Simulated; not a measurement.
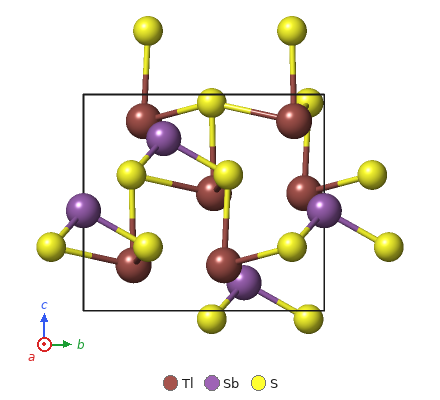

Tl3SbS3 (R3m, No. 160): coordinates from a relaxation (final pressure about 5 GPa) with the program, DFT, PAW plane waves, pbe; the starting structure was generated, so it need not be a known form of this composition.

```yaml
crystal:
  lattice:
    - [9.21589, 0.00000, 0.00000]
    - [-4.60795, 7.98120, 0.00000]
    - [0.00000, 0.00000, 7.16508]
  atoms:
    - { symbol: Tl, position: [0.79197, 0.58394, 0.21003] }
    - { symbol: Tl, position: [0.41606, 0.20803, 0.21003] }
    - { symbol: Tl, position: [0.79197, 0.20803, 0.21003] }
    - { symbol: Sb, position: [0.00000, 0.00000, 0.46244] }
    - { symbol: S, position: [0.13399, 0.26798, 0.29416] }
    - { symbol: S, position: [0.73202, 0.86601, 0.29416] }
    - { symbol: S, position: [0.13399, 0.86601, 0.29416] }
    - { symbol: Tl, position: [0.45864, 0.91728, 0.54336] }
    - { symbol: Tl, position: [0.08272, 0.54136, 0.54336] }
    - { symbol: Tl, position: [0.45864, 0.54136, 0.54336] }
    - { symbol: Sb, position: [0.66667, 0.33333, 0.79578] }
    - { symbol: S, position: [0.80066, 0.60132, 0.62749] }
    - { symbol: S, position: [0.39868, 0.19934, 0.62749] }
    - { symbol: S, position: [0.80066, 0.19934, 0.62749] }
    - { symbol: Tl, position: [0.12531, 0.25061, 0.87670] }
    - { symbol: Tl, position: [0.74939, 0.87469, 0.87670] }
    - { symbol: Tl, position: [0.12531, 0.87469, 0.87670] }
    - { symbol: Sb, position: [0.33333, 0.66667, 0.12911] }
    - { symbol: S, position: [0.46732, 0.93465, 0.96082] }
    - { symbol: S, position: [0.06535, 0.53268, 0.96082] }
    - { symbol: S, position: [0.46732, 0.53268, 0.96082] }
```

What will a HAADF-like image along [100] show? The image is simulated as a sum over atoms of Z^1.6, blurred by a 0.50 Å probe (no channelling). The probe carries 15 % of its weight in a tail 2.5 times as wide. The display is stretched by a gamma of 0.8; percentages refer to the linear signal. Shot noise was added.

Answer. The columns repeat on an oblique net of 3.58 × 5.47 Å with an angle of 103° (plane group p1). The brightest columns hold 2 Tl per repeat; in falling brightness follow 1 Tl (about 50 %), 1 Sb (about 25 %), 2 S (about 5 %). Brightness is counted from the darkest point of the image. The S columns make no clear peak of their own: they are too faint or too near a brighter column. The closest visible columns (Tl and Sb) are 0.88 Å apart in projection. Along the beam the structure repeats every 9.22 Å (by the cell; the image doesn't show it).

```csv
column,atoms along the beam per repeat,peak brightness
Tl,2 Tl,100 %
Tl,1 Tl,50 %
Sb,1 Sb,25 %
S,2 S,5 %
S,1 S,5 %
```

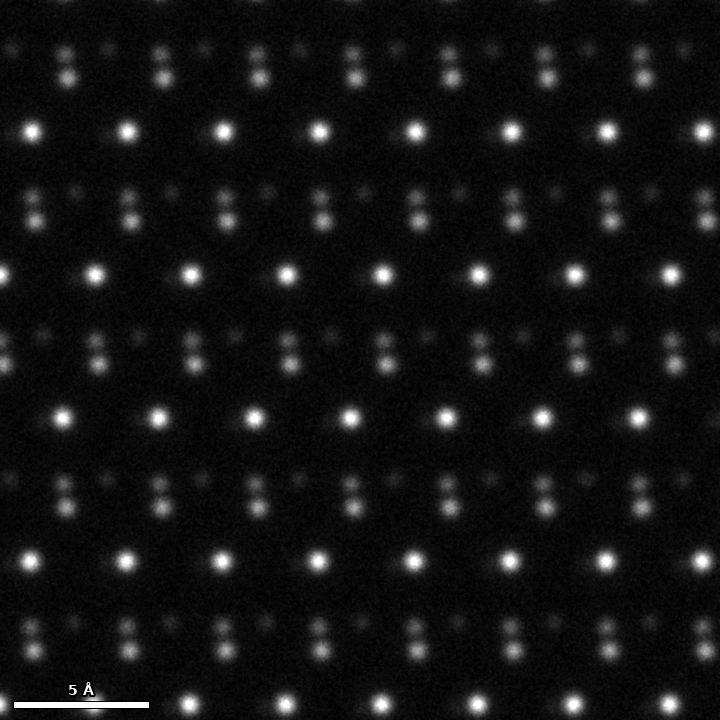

The simulated image.

The run behind this (7 atoms in its input) took 99 s of wall time on 2 threads (processor not recorded). The command was `dft run input.yaml --threads 2 --pin off --max-ram 2560MiB --backend cpu --events-out ev --progress --plain --runs-dir out`. The program was a development build.
